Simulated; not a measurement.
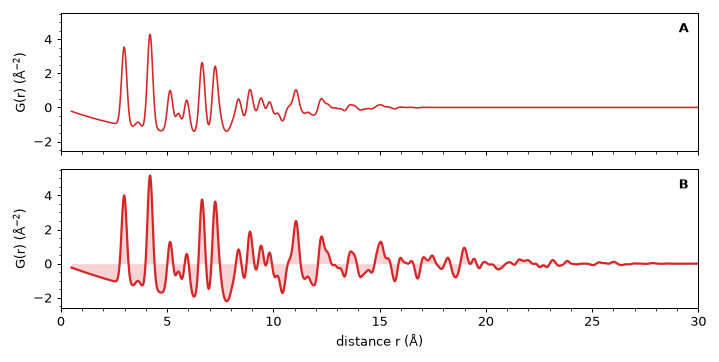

Computed X-ray G(r), with each pair weighted by the product of the atomic numbers (X-ray weights at Q = 0) and a uniform peak width σ = 0.12 Å, for spherical particles of CaSe with the bulk structure: the bulk G(r) is multiplied by the envelope of a sphere of diameter D, 1 − 3r/2D + r³/2D³, with no surface relaxation. The number density is 0.0376 atoms per Å³. Basis of the simulation: the geometry relaxed with DFT PBE, scalar-relativistic, plane waves, PAW; the starting structure was generated, so it need not be a known form of this composition.

Question: The diameters are 18 and 30 Å. Which curve belongs to which?

Answer: curve A: 18 Å; curve B: 30 Å. The smaller the particle, the sooner the oscillations die out.

Run time: the PBE cell relaxation behind this (12 atoms in its input) took 73 s (wall time) on one thread of AMD EPYC 9R45 (Zen 5), with a peak memory of 0.95 GiB. The host was shared, so the time is rough. The program was a development build.
